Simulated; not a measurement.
System: Zr₃O.

Computed with an electronic-structure code: a formula put on the sites of a structure type, uncorrected energy per atom over the elements' standard states (H N O F Cl as gases), plane-wave PAW DFT, cell and atoms relaxed at 0 K and 0 GPa, spin start parallel or as listed, metals to 4 meV/atom. Level: r2SCAN, no spin polarisation.

- wave cutoff: 500 eV

The names give the starting types; a cell can relax into another structure.

Describe the result: the formation energy of each starting structure type. The cases: Cu3Au (L1_2); Ni3Sn (D0_19); A15 type; BiF3 (D0_3).

The lowest is A15 type, at 0.060 eV/atom; the next, Ni3Sn (D0_19), is 0.100 eV/atom higher.

| starting structure type | formation energy (eV/atom) | volume per atom (Å³) | final space group number |
| --- | --- | --- | --- |
| Cu3Au (L1_2) | 0.206 | 18.25 | 221 |
| Ni3Sn (D0_19) | 0.160 | 17.88 | 194 |
| A15 type | 0.060 | 18.38 | 223 |
| BiF3 (D0_3) | 0.399 | 18.19 | 225 |

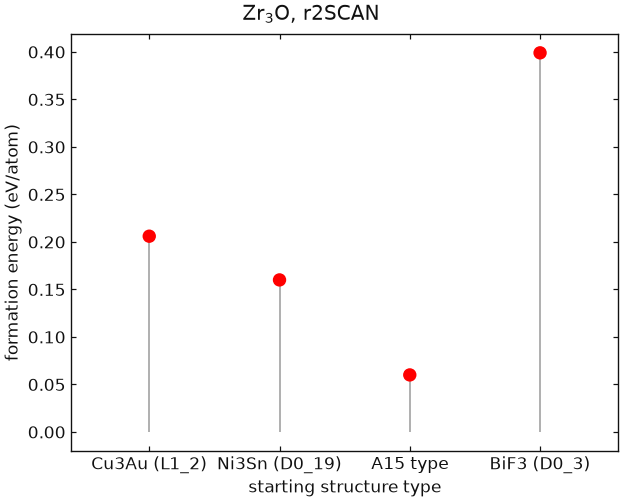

Time and hardware: 4 timed runs behind this (r2SCAN cell relaxation; inputs of 4 to 8 atoms) needed 81 s to 8.9 min of wall time each, on one thread of Arm Neoverse V1. The hosts were shared, so the times are rough. The program was a development build.
